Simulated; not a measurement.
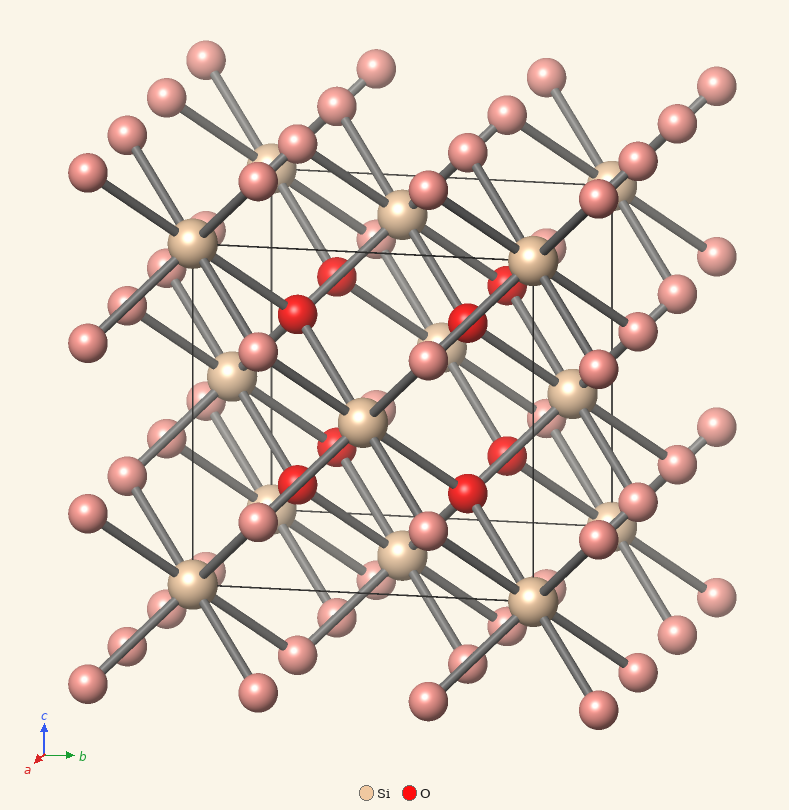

View slightly off an axis, drawn as a ball-and-stick model. Atoms at the boundary of the conventional unit cell (the box) are drawn once for each face, edge or corner they touch. The bonded neighbours beyond the faces are included, in fainter colours.

SiO₂, fluorite (CaF₂ type), space group Fm-3m (No. 225), a = 4.699 Å, b = 4.699 Å, c = 4.699 Å, α = 90.00°, β = 90.00°, γ = 90.00°. Starting structure: a structure type filled with these elements by a generator (whether the compound takes this form wasn't checked). The cell was then strained or its atoms displaced on purpose. A calculation with the program used it as input.

This one geometry was computed with an electronic-structure code (DFT, plane waves, PAW) at three levels of theory: HSE06, PBE and r2SCAN. It was relaxed with r2SCAN and then strained.

Question: Which level gives the highest pressure at this volume, and what does that say about its equilibrium volume?

Answer: Highest: PBE (-17.2 GPa), which points to the largest equilibrium volume. Lowest, with the smallest volume: HSE06 (-30.8 GPa). Levels within 0.5 GPa of each other can't be told apart.

Question: How does the band gap change with the level of theory?

Answer: PBE: a gap of 0.82 eV, indirect; r2SCAN: a gap of 1.41 eV, indirect; HSE06: a gap of 2.18 eV, indirect.

Question: Collect the results in a table.

Answer:
| level | cutoff (eV) | k-mesh of the run's cell | gap (eV) | pressure (GPa) |
| --- | --- | --- | --- | --- |
| HSE06 | 420 | 6×6×6 | 2.18 | -30.8 |
| PBE | 420 | 10×10×10 | 0.82 | -17.2 |
| r2SCAN | 500 | 10×10×10 | 1.41 | -26.6 |

Gaps are taken on the k-mesh or band path of each run.

Wall times with 3 atoms in the input: PBE single point, 0.5 s; r2SCAN single point, 0.97 s; HSE06 single point, 10 s. They ran on 4 threads (processor not recorded). This isn't a like-for-like benchmark. The program was a development build.
